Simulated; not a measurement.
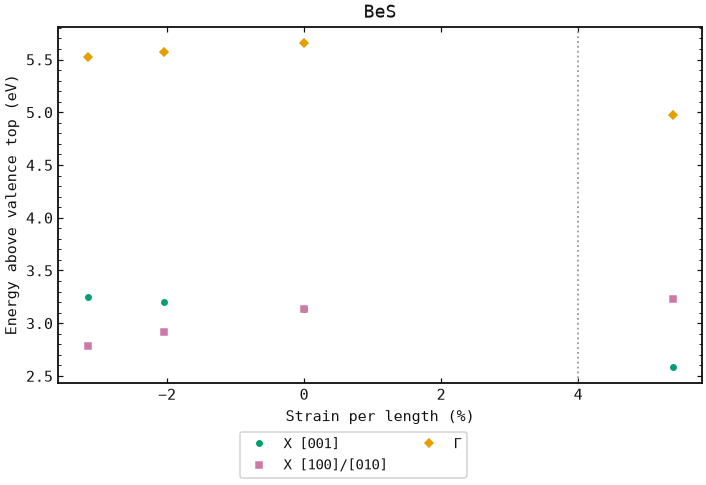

Lowest conduction level at each named k point, counted from the valence-band top at Γ. One run is left out (dotted line).

System: zincblende BeS, space group F-43m, 2 atoms in the primitive cell, relaxed with r2SCAN; unstrained, cubic a = 4.869 Å. The cell is strained biaxially in the xy plane; the length along z is relaxed again with r2SCAN. Points keep the names of the unstrained cell; those that the strain makes unlike carry their directions on the cubic axes x, y, z. Method: PBE, built-in PAW set, no spin polarisation, no spin-orbit coupling, 10×10×10 k mesh, 420 eV cutoff.

| strain | X [001] (eV) | X [100]/[010] (eV) | Γ (eV) |
| --- | --- | --- | --- |
| −3.16 % | 3.25 | 2.79 | 5.52 |
| −2.04 % | 3.21 | 2.92 | 5.57 |
| 0 % | 3.13 | 3.13 | 5.66 |
| +5.38 % | 2.59 | 3.23 | 4.98 |

**Estimate the values at +4 %.**

Fits through the other points give 2.77 eV at X [001], 3.27 eV at X [100]/[010] and 5.26 eV at Γ (parabolas). The run itself gives 2.70, 3.20 and 5.17 eV; the largest miss is 0.09 eV, at Γ.

**How does the strain split the X points of the conduction band?**

Unstrained, the X points are equivalent. At +5.38 % the lowest conduction level is 2.59 eV at X [001] and 3.23 eV at X [100]/[010] above the valence top, a splitting of 0.65 eV, or 120 meV for each 1 % of strain on average.

The strain splits the threefold valence top at Γ, and levels count from its highest part. LDA, GGA and most meta-GGA functionals understate gaps.

Time and hardware: 5 timed runs behind this (PBE single point; inputs of 2 atoms) needed 1 to 2.5 s of wall time each (median 1.3 s), on 2 to 4 threads of AMD EPYC 7B13 (Zen 3) or Intel Xeon Platinum 8488C (Sapphire Rapids), where recorded. Launch command of the longest: `dft run input.yaml --threads 2 --pin off --max-ram 2211MiB --backend cpu --events-out ev --progress --plain --runs-dir out`. Some hosts were shared with other jobs. The program was a development build.
